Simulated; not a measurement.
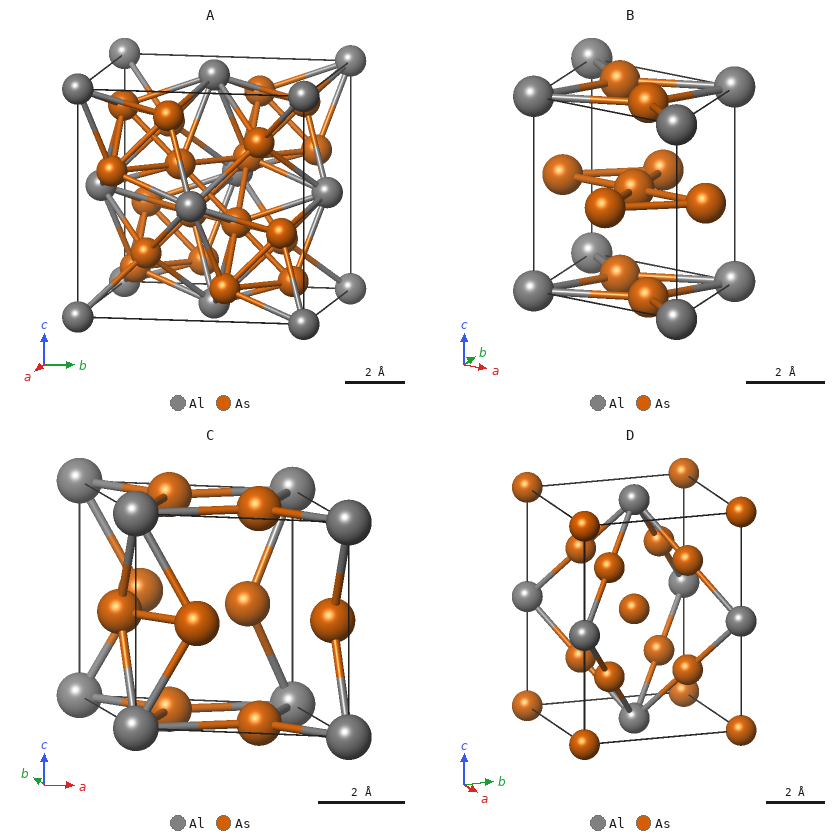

Four structures of AlAs₅, each relaxed to rest (conventional cells in solid outline, small ones repeated, each panel with its own scale). Method: DFT PBE, scalar-relativistic, plane waves, PAW, without spin polarisation.

### Give the type and space group of each panel.

A: 24 atoms a cell on a face-centred cubic lattice, F-43m; B: CaCu₅ type, P6/mmm; C: 6 atoms a cell on a primitive hexagonal lattice, P-62m; D: 12 atoms a cell on a body-centred tetragonal lattice, I4/mmm.

### Which of these is lowest in energy, and how far above it do the others lie?

D, then C (+79 meV/atom), B (+261 meV/atom) and A (+281 meV/atom), energies at zero smearing.

### Collect the results in a table.

| panel | structure | E − E(lowest) (meV/atom) | volume (Å³/atom) | gap (eV) |
| --- | --- | --- | --- | --- |
| D | I4/mmm | 0 | 21.4 | metal |
| C | P-62m | 79 | 19.6 | metal |
| B | P6/mmm | 261 | 21.3 | metal |
| A | F-43m | 281 | 20.3 | metal |

Some of these may be structure types tried for this composition rather than known phases, and the most stable form need not be among them. Gaps are taken on the k-mesh, the band path or extra points of each run.

Wall time of the runs with 6 atoms in the input: PBE cell relaxation (2 runs), 36 to 94 s each; PBE single point (2 runs), 64 to 69 s each. They ran on one thread of Intel Xeon 6975P-C (Granite Rapids). This isn't a like-for-like benchmark. The hosts were shared with other jobs. The program was a development build.
